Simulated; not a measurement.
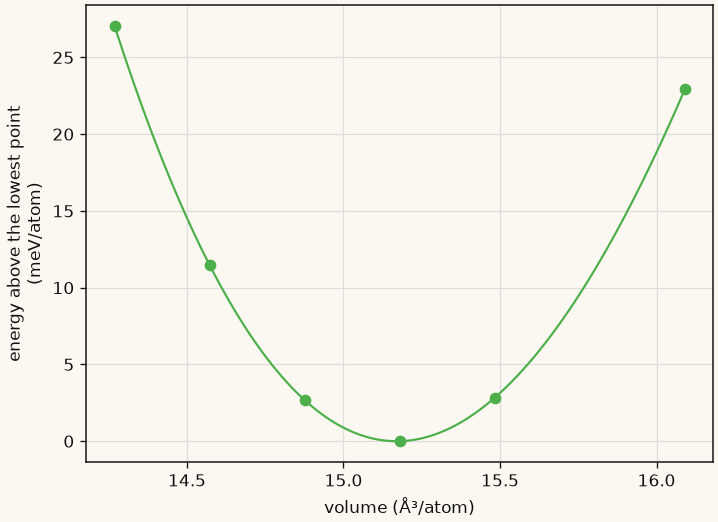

Plotted: energy above the lowest point against volume.

Method: equation of state of a cubic crystal from periodic Kohn-Sham density functional theory without spin, third-order Birch-Murnaghan fit to the free energies; pressure corrected for the finite basis (development build). Level: PBE.

> For which of these solids was it computed?
A. Mn, Fd-3m (No. 227)
B. LaO, Fm-3m (No. 225)
C. MgO, Fm-3m (No. 225)

A, Mn: energy above the lowest point from 0.0 meV/atom to 27.1 meV/atom, V0 15.17 Å³/atom, B0 146 GPa. The others give: MgO, energy above the lowest point from 0.0 meV/atom to 18.0 meV/atom, V0 9.626 Å³/atom, B0 149 GPa; LaO, energy above the lowest point from 0.0 meV/atom to 26.8 meV/atom, V0 17.21 Å³/atom, B0 125 GPa.

For LaO, limits of the calculation: modest k-mesh, values are not fully converged in k.

For Mn, limits of the calculation: cubic model structure, not the ambient form; no spin polarisation, a magnetic state may lie lower.
